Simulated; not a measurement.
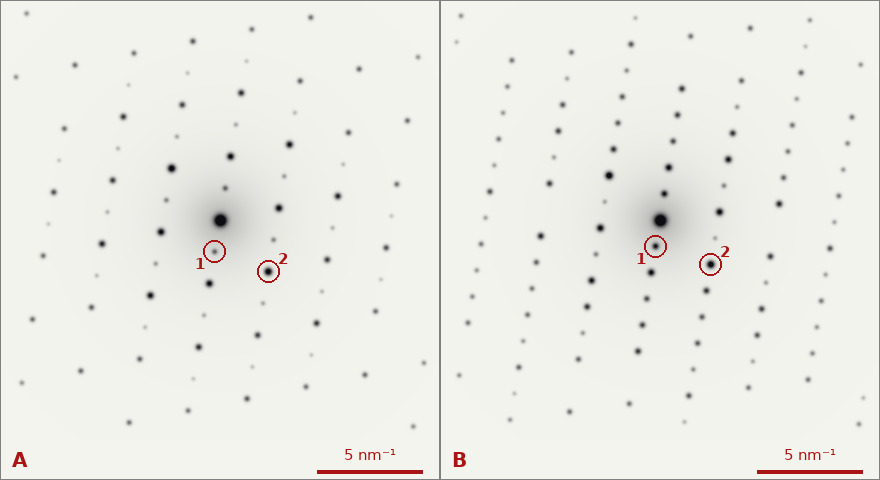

Kinematic electron diffraction patterns (120 kV, B = 0.5 Å², same scale) along [1-10] of the run's own cell, for the start and the end of one relaxation of MgI2 with DFT PBE, scalar-relativistic, plane waves, PAW. k mesh 6×6×6. The start is a generated model structure, and the relaxation ends in the nearest stationary point of its symmetry, not necessarily the ground state. Spot 1 is -1 -1 -1 and spot 2 is -1 -1 -2 in both.

Start structure:

```
CELL_PARAMETERS angstrom
2.15281 1.24293 6.50205
-2.15281 1.24293 6.50205
0.00000 -2.48586 6.50205
ATOMIC_POSITIONS crystal
Mg 0.00000 0.00000 0.00000
I 0.75000 0.75000 0.75000
I 0.25000 0.25000 0.25000
```

Which pattern belongs to the start structure, and which to the relaxed one?

Answer. A is the start: its cell gives d(1) = 6.502 Å, d(2) = 2.962 Å and an angle of 52.6°. B is the relaxed structure, with d(1) = 7.871 Å (+21.0 %), d(2) = 3.101 Å (+4.7 %) and 58.3°.

Name reflections whose intensity changes strongly on relaxation.

Answer. 7 7 6, 6 6 6 fade out of sight; 6 6 5, 5 5 3 come into sight; 5 5 5 goes from 0.26 to 25 % of the strongest spot; 4 4 3 goes from 0.44 to 26 % of the strongest spot; 2 2 3 goes from 1 to 26 % of the strongest spot.

Summarise the relaxation behind the change.

Answer. The volume changed by +15.6 % to 40.24 Å³ an atom; with the mean shift removed, the atoms moved by up to 0.30 Å relative to the cell; the space group stayed R-3m (No. 166); the free energy fell by 32 meV an atom. Relaxed cell: a = 8.237 Å, b = 8.237 Å, c = 8.237 Å, α = 29.60°, β = 29.60°, γ = 29.60°.

Timing: the PBE cell relaxation behind this (3 atoms in its input) took 29 s on one thread of Intel Xeon 6975P-C (Granite Rapids), with a peak memory of 0.45 GiB. Launch command: `dft run input.yaml --threads 1 --pin off --max-ram 2560MiB --backend cpu --events-out ev --progress --plain --runs-dir out`. The host was shared, so the time is rough. The program was a development build.
